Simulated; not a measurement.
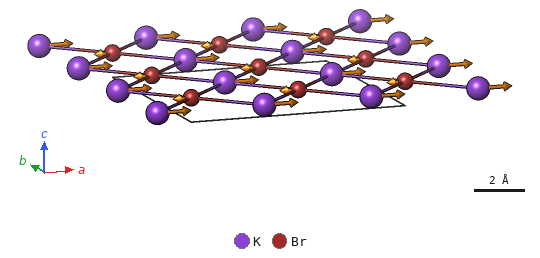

One vibrational mode of a free-standing layer of KBr (a generated structure) at the zone centre. The orange arrows give the relative displacements of the atoms. Style: ball-and-stick. Shown: the 2 × 2 repeat of the cell, outlined in the plane, without the vacuum, slightly off an axis.

All numbers below come from an electronic-structure code, DFT PBE, scalar-relativistic, plane waves, PAW.

Input file:
```yaml
crystal:
  lattice:
    - [4.5668949718, 0.0, 0.0]
    - [0.0, 4.5668949718, 0.0]
    - [0.0, 0.0, 26.3069184]
  atoms:
    - { symbol: K, position: [0.5, 0.5, 0.3041112694] }
    - { symbol: Br, position: [0.0, 0.0, 0.304093757] }
  periodic: [true, true, false]
basis:
  ecutwfc: 420
kpoints:
  mp_grid: { grid: [6, 6, 1] }
hamiltonian:
  xc: pbe
scf:
  occupations: { method: fixed }
output:
  eigenvalues: true
phonons:
  method: dfpt
  eigenvectors: true
  qmesh: [3, 3, 1]
  temperatures: { t_max: 1000, t_step: 100 }
  qpath:
    path:
      - [[0.0, 0.0, 0.0], [0.0, 0.5, 0.0], [0.5, 0.5, 0.0], [0.0, 0.0, 0.0], [0.0, 0.0, 0.5], [0.0, 0.5, 0.5], [0.5, 0.5, 0.5], [0.0, 0.0, 0.5]]
      - [[0.0, 0.5, 0.0], [0.0, 0.5, 0.5]]
      - [[0.5, 0.5, 0.0], [0.5, 0.5, 0.5]]
    npoints: 8
```

Command:
```bash
dft run input.yaml --threads 1 --pin off --max-ram 2048MiB --backend cpu --events-out ev --progress --plain --runs-dir out
```

Frequencies are those without the non-analytic (LO–TO) term.

Describe the mode and give its frequency.

Answer. This is the E_u mode (doubly degenerate; one member of the set is drawn) at 129 cm⁻¹, the highest optical level, infrared-active by symmetry. The K sublattice moves against the Br sublattice, along a of the drawn cell; the kinetic energy is shared as K 67 %, Br 33 %.

Run time: the PBE phonon run behind this took 3.6 min (wall time) on one thread of Intel Xeon at 2.6 GHz (Ice Lake), with a peak memory of 1.3 GiB. The host was shared with other jobs. The program was a development build.
